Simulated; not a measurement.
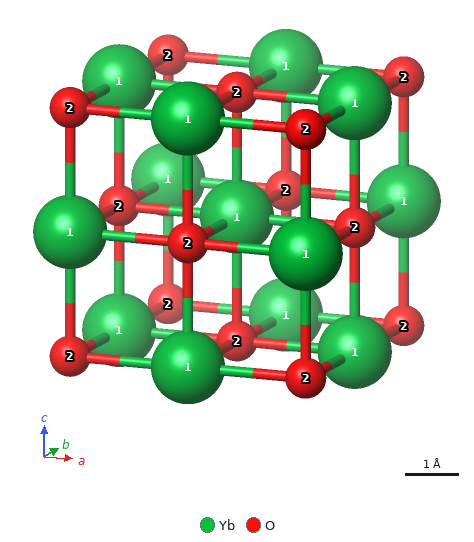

*The starting structure (ball-and-stick view of the cell 4 times as large as that of the calculation, set on its symmetry axes, seen slightly off an axis; atoms are numbered from 1 in the order of the input).*

## YbO: geometry relaxation (part 1 of 2)

YbO (Fm-3m, 2 atoms in the cell), computed with DFT PBE, scalar-relativistic, plane waves, PAW, no spin polarisation.

The structure was built on a prototype by a generator; it need not be a known phase. Figures and captions count atoms from 1; the log counts them from 0 in places.

Log
```
Engine: dft, x86_64-unknown-linux-gnu
Pseudopotentials: kind: paw
Pseudopotential: Yb, paw, valence charge 24, recommended cutoff 420 eV (normal), Yb.paw
Pseudopotential: O, paw, valence charge 6, recommended cutoff 420 eV (normal), O.paw
Functional definition: PBE
  parameter kappa = 0.804
  parameter beta = 0.06672455060314922
  exchange = pbe_x(kappa = kappa, mu = beta*pi^2/3)
  correlation = pbe_c(beta = beta)
Crystal: 2 atoms, lattice volume = 28.698 Å³
Basis set: ecut = 420 eV, 537 PW (Γ), exchange–correlation on 48×48×48 points (8 copies of the dense FFT grid, shifted against one another)
Bands: 19, of which v1, the nominal top of the filled ones, is band 15 counted from 1 (14 counted from 0)
Symmetry: 48 space group operations
Space group: Fm-3m (ITA 225), of the structure as read, at distance tolerance 3.1e-5 Å
k-points: 104 of 2744
Non-local potential: Yb, projectors of the file, l = 0: 3, l = 1: 2, l = 2: 2, l = 3: 3
Non-local potential: O, projectors of the file, l = 0: 2, l = 1: 2, l = 2: 1
PAW form: soft (Blöchl's): semilocal exchange-correlation on the pseudo side does not see the compensation charge
PAW one-centre angular grid: Yb, 590 points (default); XC on 64 Gauss nodes
PAW one-centre angular grid: O, 110 points (default); XC on 64 Gauss nodes
Initial density: superposition of atomic densities (neutral atoms: chi_scale 0, normalization atom), corrected by the library's trained network
Initial wavefunctions: pseudopotential atomic-orbital guess
Functional: x = pbe(κ = 0.804, μ = 0.2195149727645171), c = pbe(β = 0.06672455060314922)
SCF iter   1: F=—  HF=-14365.646216 eV  |F-HF|=—  |Δ(HF+E_count)|=         —  Δρ=6.48e-3  dr2=1.03e-2  ethr=1.77e-3  ⟨swp⟩=5.5  Hψ=9823  notcnv=0
preconditioner: auto → Kerker (q_TF=auto, 2.749 Å⁻¹)  [metal: Δε(μ)=0.011 eV  Ē_g=12.043 eV  σ=0.100 eV  W_gap=0.06  n_scr=14 (ndim 8)  ℏωp=36.7 eV  f_vac=0.000  D(μ)=1.14/eV (n_scr^D=14)]
SCF iter   2: F=—  HF=-14365.642183 eV  |F-HF|=—  |Δ(HF+E_count)|=   4.03e-3  Δρ=2.35e-3  dr2=1.59e-3  ethr=3.43e-5  ⟨swp⟩=2.2  Hψ=4294  notcnv=0
SCF iter   3: F=—  HF=-14365.641914 eV  |F-HF|=—  |Δ(HF+E_count)|=   2.69e-4  Δρ=1.31e-3  dr2=5.66e-4  ethr=5.32e-6  ⟨swp⟩=1.1  Hψ=1997  notcnv=0
SCF iter   4: F=—  HF=-14365.641751 eV  |F-HF|=—  |Δ(HF+E_count)|=   1.63e-4  Δρ=3.26e-4  dr2=3.12e-5  ethr=1.89e-6  ⟨swp⟩=2.6  Hψ=3476  notcnv=0
SCF iter   5: F=—  HF=-14365.641772 eV  |F-HF|=—  |Δ(HF+E_count)|=   2.11e-5  Δρ=1.19e-4  dr2=5.23e-6  ethr=1.04e-7  ⟨swp⟩=2.1  Hψ=3392  notcnv=0
SCF iter   6: F=—  HF=-14365.641771 eV  |F-HF|=—  |Δ(HF+E_count)|=   1.17e-6  Δρ=4.94e-5  dr2=4.80e-7  ethr=1.74e-8  ⟨swp⟩=2.0  Hψ=3247  notcnv=0
SCF iter   7: F=—  HF=-14365.641771 eV  |F-HF|=—  |Δ(HF+E_count)|=   4.86e-8  Δρ=8.05e-6  dr2=6.68e-9  ethr=3.33e-10  ⟨swp⟩=6.8  Hψ=10724  notcnv=0
SCF iter   8: F=-14365.641771 eV  HF=-14365.641771 eV  |F-HF|=2.68e-9  |Δ(HF+E_count)|=   3.14e-9  Δρ=2.40e-6  dr2=9.89e-10  ethr=2.23e-11  ⟨swp⟩=4.7  Hψ=7551  notcnv=0
SCF 1 converged in 8 iterations: F = -14365.641771 eV  dr2 = 9.89e-10
  greatest PAW one-centre occupation: 0.996 electrons in one spin orbital (limit 2), on the Yb atom at site 0 (counted from 0), in its partial waves of l = 0
relax step   1: F+E_penalty+E_count = -14365.64177114 eV  Δ(F+E_penalty+E_count) = +0.000e0 eV  max|allowed force component| = 4.286e-29 eV/Å  Δτ_max = 0.0000 Å  P = -2.706 GPa  Ω = 28.698 Å³  (8 SCF iters, dr2 threshold 1.00e-7 eV, accepted)
Crystal: 2 atoms, lattice volume = 27.783 Å³
Initial density: handed on by an earlier stage of this run
Initial wavefunctions: those handed on with the density
iter 1 solved again at ethr=1.10e-4 eV; its pass at ethr=3.10e-3 eV (dr2=3.30e-2 eV) is discarded
SCF iter   1: F=—  HF=-14365.655057 eV  |F-HF|=—  |Δ(HF+E_count)|=         —  Δρ=1.22e-2  dr2=3.27e-2  ethr=1.10e-4  ⟨swp⟩=1.4  Hψ=12015  notcnv=0
preconditioner: auto → Kerker (q_TF=auto, 2.763 Å⁻¹)  [metal: Δε(μ)=0.018 eV  Ē_g=12.121 eV  σ=0.100 eV  W_gap=0.10  n_scr=14 (ndim 8)  ℏωp=37.3 eV  f_vac=0.000  D(μ)=1.47/eV (n_scr^D=14)]
SCF iter   2: F=—  HF=-14365.650884 eV  |F-HF|=—  |Δ(HF+E_count)|=   4.17e-3  Δρ=4.75e-3  dr2=5.68e-3  ethr=1.09e-4  ⟨swp⟩=2.0  Hψ=2621  notcnv=0
SCF iter   3: F=—  HF=-14365.650130 eV  |F-HF|=—  |Δ(HF+E_count)|=   7.54e-4  Δρ=1.55e-3  dr2=7.26e-4  ethr=1.89e-5  ⟨swp⟩=1.9  Hψ=2558  notcnv=0
SCF iter   4: F=—  HF=-14365.649940 eV  |F-HF|=—  |Δ(HF+E_count)|=   1.89e-4  Δρ=3.30e-4  dr2=3.72e-5  ethr=2.42e-6  ⟨swp⟩=2.1  Hψ=3163  notcnv=0
SCF iter   5: F=—  HF=-14365.649969 eV  |F-HF|=—  |Δ(HF+E_count)|=   2.90e-5  Δρ=1.84e-4  dr2=4.99e-6  ethr=1.24e-7  ⟨swp⟩=2.0  Hψ=3530  notcnv=0
SCF iter   6: F=—  HF=-14365.649969 eV  |F-HF|=—  |Δ(HF+E_count)|=   6.73e-7  Δρ=6.06e-5  dr2=1.19e-6  ethr=1.66e-8  ⟨swp⟩=2.0  Hψ=3366  notcnv=0
SCF iter   7: F=—  HF=-14365.649968 eV  |F-HF|=—  |Δ(HF+E_count)|=   7.75e-8  Δρ=3.16e-5  dr2=3.04e-7  ethr=3.95e-9  ⟨swp⟩=2.0  Hψ=2788  notcnv=0
SCF iter   8: F=-14365.649968 eV  HF=-14365.649968 eV  |F-HF|=3.74e-8  |Δ(HF+E_count)|=   1.46e-8  Δρ=6.00e-6  dr2=1.10e-8  ethr=6.67e-10  ⟨swp⟩=6.1  Hψ=10105  notcnv=0
SCF 2 converged in 8 iterations: F = -14365.649968 eV  dr2 = 1.10e-8
  greatest PAW one-centre occupation: 0.997 electrons in one spin orbital (limit 2), on the Yb atom at site 0 (counted from 0), in its partial waves of l = 0
relax step   2: F+E_penalty+E_count = -14365.64996841 eV  Δ(F+E_penalty+E_count) = -8.197e-3 eV  max|allowed force component| = 2.551e-29 eV/Å  Δτ_max = 0.0000 Å  P = +0.881 GPa  Ω = 27.783 Å³  energy of the carried Pulay correction = +2.743e-3 eV  (8 SCF iters, dr2 threshold 2.00e-7 eV, accepted)
Crystal: 2 atoms, lattice volume = 28.002 Å³
iter 1 solved again at ethr=9.22e-6 eV; its pass at ethr=3.10e-3 eV (dr2=2.76e-3 eV) is discarded
SCF iter   1: F=—  HF=-14365.650180 eV  |F-HF|=—  |Δ(HF+E_count)|=         —  Δρ=2.94e-3  dr2=1.95e-3  ethr=9.22e-6  ⟨swp⟩=2.0  Hψ=10456  notcnv=0
preconditioner: auto → Kerker (q_TF=auto, 2.760 Å⁻¹)  [metal: Δε(μ)=0.072 eV  Ē_g=12.148 eV  σ=0.100 eV  W_gap=0.38  n_scr=14 (ndim 8)  ℏωp=37.1 eV  f_vac=0.000  D(μ)=1.17/eV (n_scr^D=14)]
SCF iter   2: F=—  HF=-14365.649932 eV  |F-HF|=—  |Δ(HF+E_count)|=   2.48e-4  Δρ=1.19e-3  dr2=3.61e-4  ethr=6.50e-6  ⟨swp⟩=1.3  Hψ=2404  notcnv=0
SCF iter   3: F=—  HF=-14365.649884 eV  |F-HF|=—  |Δ(HF+E_count)|=   4.83e-5  Δρ=2.94e-4  dr2=2.73e-5  ethr=1.20e-6  ⟨swp⟩=2.1  Hψ=2701  notcnv=0
SCF iter   4: F=—  HF=-14365.649881 eV  |F-HF|=—  |Δ(HF+E_count)|=   2.85e-6  Δρ=8.17e-5  dr2=1.85e-6  ethr=9.11e-8  ⟨swp⟩=2.0  Hψ=3224  notcnv=0
SCF iter   5: F=—  HF=-14365.649882 eV  |F-HF|=—  |Δ(HF+E_count)|=   9.64e-7  Δρ=4.17e-5  dr2=2.97e-7  ethr=6.17e-9  ⟨swp⟩=2.1  Hψ=3483  notcnv=0
SCF iter   6: F=—  HF=-14365.649882 eV  |F-HF|=—  |Δ(HF+E_count)|=   1.69e-8  Δρ=1.26e-5  dr2=5.19e-8  ethr=6.67e-10  ⟨swp⟩=6.3  Hψ=10073  notcnv=0
SCF iter   7: F=-14365.649882 eV  HF=-14365.649882 eV  |F-HF|=3.11e-10  |Δ(HF+E_count)|=   8.33e-9  Δρ=3.64e-6  dr2=2.57e-9  ethr=1.73e-10  ⟨swp⟩=5.2  Hψ=8249  notcnv=0
SCF 3 converged in 7 iterations: F = -14365.649882 eV  dr2 = 2.57e-9
relax step   3: F+E_penalty+E_count = -14365.64988196 eV  Δ(F+E_penalty+E_count) = +8.645e-5 eV  max|allowed force component| = 1.302e-29 eV/Å  Δτ_max = 0.0000 Å  P = -0.027 GPa  Ω = 28.002 Å³  energy of the carried Pulay correction = +2.078e-3 eV  (7 SCF iters, dr2 threshold 2.00e-7 eV, accepted)
Initial wavefunctions: pseudopotential atomic-orbital guess (no wavefunctions were taken with the density)
iter 1 solved again at ethr=5.46e-8 eV; its pass at ethr=3.10e-3 eV (dr2=1.64e-5 eV) is discarded
SCF iter   1: F=—  HF=-14365.648080 eV  |F-HF|=—  |Δ(HF+E_count)|=         —  Δρ=1.69e-4  dr2=1.29e-6  ethr=5.46e-8  ⟨swp⟩=4.6  Hψ=17240  notcnv=0
preconditioner: auto → Kerker (q_TF=auto, 2.760 Å⁻¹)  [metal: Δε(μ)=0.062 eV  Ē_g=12.135 eV  σ=0.100 eV  W_gap=0.34  n_scr=14 (ndim 8)  ℏωp=37.1 eV  f_vac=0.000  D(μ)=1.24/eV (n_scr^D=14)]
SCF iter   2: F=—  HF=-14365.648086 eV  |F-HF|=—  |Δ(HF+E_count)|=   5.50e-6  Δρ=8.40e-5  dr2=3.04e-7  ethr=4.30e-9  ⟨swp⟩=2.1  Hψ=2862  notcnv=0
SCF iter   3: F=—  HF=-14365.648086 eV  |F-HF|=—  |Δ(HF+E_count)|=   5.26e-7  Δρ=1.69e-5  dr2=3.85e-8  ethr=1.01e-9  ⟨swp⟩=2.6  Hψ=3635  notcnv=0
SCF iter   4: F=—  HF=-14365.648086 eV  |F-HF|=—  |Δ(HF+E_count)|=   1.92e-8  Δρ=2.37e-6  dr2=8.27e-10  ethr=1.28e-10  ⟨swp⟩=2.1  Hψ=3506  notcnv=0
SCF iter   5: F=—  HF=-14365.648086 eV  |F-HF|=—  |Δ(HF+E_count)|=  8.00e-11  Δρ=6.75e-7  dr2=6.04e-11  ethr=2.76e-12  ⟨swp⟩=2.0  Hψ=3547  notcnv=0
SCF iter   6: F=-14365.648086 eV  HF=-14365.648086 eV  |F-HF|=0.00e0  |Δ(HF+E_count)|=  1.13e-10  Δρ=1.41e-7  dr2=2.65e-12  ethr=1.00e-12  ⟨swp⟩=7.3  Hψ=11358  notcnv=0
SCF 4 converged in 6 iterations: F = -14365.648086 eV  dr2 = 2.65e-12
relax step   4: F+E_penalty+E_count = -14365.64808616 eV  Δ(F+E_penalty+E_count) = +1.796e-3 eV  max|allowed force component| = 1.104e-29 eV/Å  Δτ_max = 0.0000 Å  P = -0.149 GPa  Ω = 28.002 Å³  stress off target by 1.49e-1 GPa  SCF on the basis re-selected at this cell (its energy is not comparable with the rows above)  (6 SCF iters)
basis re-selected at this cell: Δ(F+E_penalty+E_count) = +1.796e-3 eV, ΔP = -0.122 GPa vs the last step (what re-selecting the basis moved, of the pressure what is left beyond the Pulay correction that the steps carried, after the strain that the cell walked since its last selection, with what the two solves' SCF thresholds leave and, on support functions, any second-order correction that the steps lacked; it is no measure of the basis error at this ecutwfc). This SCF's stress stands 1.49e-1 GPa from its target on what of the cell is left free (relax.cell.stress_tol is 5.00e-2 GPa) and its largest allowed force component is 1.10e-29 eV/Å (relax.f_tol is 5.00e-3 eV/Å): not within both, so this SCF does not close the relaxation
Crystal: 2 atoms, lattice volume = 27.966 Å³
iter 1 solved again at ethr=2.43e-7 eV; its pass at ethr=3.10e-3 eV (dr2=7.29e-5 eV) is discarded
SCF iter   1: F=—  HF=-14365.648214 eV  |F-HF|=—  |Δ(HF+E_count)|=         —  Δρ=4.82e-4  dr2=5.21e-5  ethr=2.43e-7  ⟨swp⟩=2.0  Hψ=10271  notcnv=0
preconditioner: auto → Kerker (q_TF=auto, 2.760 Å⁻¹)  [metal: Δε(μ)=0.062 eV  Ē_g=12.139 eV  σ=0.100 eV  W_gap=0.34  n_scr=14 (ndim 8)  ℏωp=37.2 eV  f_vac=0.000  D(μ)=1.25/eV (n_scr^D=14)]
SCF iter   2: F=—  HF=-14365.648212 eV  |F-HF|=—  |Δ(HF+E_count)|=   2.02e-6  Δρ=1.95e-4  dr2=9.65e-6  ethr=1.74e-7  ⟨swp⟩=1.3  Hψ=2251  notcnv=0
SCF iter   3: F=—  HF=-14365.648211 eV  |F-HF|=—  |Δ(HF+E_count)|=   1.39e-6  Δρ=5.28e-5  dr2=8.59e-7  ethr=3.22e-8  ⟨swp⟩=2.1  Hψ=2702  notcnv=0
SCF iter   4: F=—  HF=-14365.648210 eV  |F-HF|=—  |Δ(HF+E_count)|=   1.73e-7  Δρ=1.44e-5  dr2=5.44e-8  ethr=2.86e-9  ⟨swp⟩=2.2  Hψ=3293  notcnv=0
iter 5 did not close the SCF: its close was put off for the readings that it lacked (scf_convergence_deferred on its scf_iter line)
SCF iter   5: F=-14365.648210 eV  HF=-14365.648210 eV  |F-HF|=3.34e-9  |Δ(HF+E_count)|=   2.87e-8  Δρ=5.64e-6  dr2=5.51e-9  ethr=1.81e-10  ⟨swp⟩=2.0  Hψ=3535  notcnv=0
SCF iter   6: F=-14365.648210 eV  HF=-14365.648210 eV  |F-HF|=5.00e-9  |Δ(HF+E_count)|=  4.67e-10  Δρ=2.26e-6  dr2=1.63e-9  ethr=1.84e-11  ⟨swp⟩=3.2  Hψ=8767  notcnv=0
SCF 5 converged in 6 iterations: F = -14365.648210 eV  dr2 = 1.63e-9
relax step   5: F+E_penalty+E_count = -14365.64821046 eV  Δ(F+E_penalty+E_count) = -1.243e-4 eV  max|allowed force component| = 1.308e-29 eV/Å  Δτ_max = 0.0000 Å  P = -0.003 GPa  Ω = 27.966 Å³  energy of the carried Pulay correction = +1.071e-4 eV  (6 SCF iters, dr2 threshold 5.54e-8 eV, accepted)
iter 1 solved again at ethr=4.00e-8 eV; its pass at ethr=3.10e-3 eV (dr2=1.20e-5 eV) is discarded
SCF iter   1: F=—  HF=-14365.648056 eV  |F-HF|=—  |Δ(HF+E_count)|=         —  Δρ=1.42e-5  dr2=1.13e-8  ethr=4.00e-8  ⟨swp⟩=4.8  Hψ=17540  notcnv=0
preconditioner: auto → Kerker (q_TF=auto, 2.760 Å⁻¹)  [metal: Δε(μ)=0.063 eV  Ē_g=12.141 eV  σ=0.100 eV  W_gap=0.34  n_scr=14 (ndim 8)  ℏωp=37.2 eV  f_vac=0.000  D(μ)=1.24/eV (n_scr^D=14)]
SCF iter   2: F=—  HF=-14365.648059 eV  |F-HF|=—  |Δ(HF+E_count)|=   2.99e-6  Δρ=6.74e-6  dr2=2.89e-9  ethr=3.75e-11  ⟨swp⟩=3.2  Hψ=4837  notcnv=0
SCF iter   3: F=—  HF=-14365.648059 eV  |F-HF|=—  |Δ(HF+E_count)|=   2.81e-9  Δρ=2.14e-6  dr2=5.76e-10  ethr=9.63e-12  ⟨swp⟩=2.8  Hψ=3716  notcnv=0
SCF iter   4: F=—  HF=-14365.648059 eV  |F-HF|=—  |Δ(HF+E_count)|=  2.55e-10  Δρ=4.20e-7  dr2=4.96e-11  ethr=1.92e-12  ⟨swp⟩=2.0  Hψ=3519  notcnv=0
iter 5 did not close the SCF: its close was put off for the readings that it lacked (scf_convergence_deferred on its scf_iter line)
SCF iter   5: F=-14365.648059 eV  HF=-14365.648059 eV  |F-HF|=7.28e-12  |Δ(HF+E_count)|=  3.64e-12  Δρ=2.30e-7  dr2=1.54e-11  ethr=1.00e-12  ⟨swp⟩=1.0  Hψ=1976  notcnv=0
SCF iter   6: F=-14365.648059 eV  HF=-14365.648059 eV  |F-HF|=1.82e-12  |Δ(HF+E_count)|=  3.64e-12  Δρ=7.13e-8  dr2=1.01e-12  ethr=1.00e-12  ⟨swp⟩=6.0  Hψ=11039  notcnv=0
SCF 6 converged in 6 iterations: F = -14365.648059 eV  dr2 = 1.01e-12
relax step   6: F+E_penalty+E_count = -14365.64805905 eV  Δ(F+E_penalty+E_count) = +1.514e-4 eV  max|allowed force component| = 1.735e-29 eV/Å  Δτ_max = 0.0000 Å  P = -0.008 GPa  Ω = 27.966 Å³  stress off target by 7.68e-3 GPa  SCF on the basis re-selected at this cell (its energy is not comparable with the rows above)  (6 SCF iters)
```

The PBE cell relaxation behind this (2 atoms in its input) needed 12 s on 4 threads of Intel Xeon at 2.7 GHz, with a peak memory of 0.41 GiB. Launch command: `dft run input.yaml --threads 4 --pin off --max-ram 10240MiB --backend cpu --events-out ev --progress --plain --runs-dir out`. The host was shared, and the program was a development build.
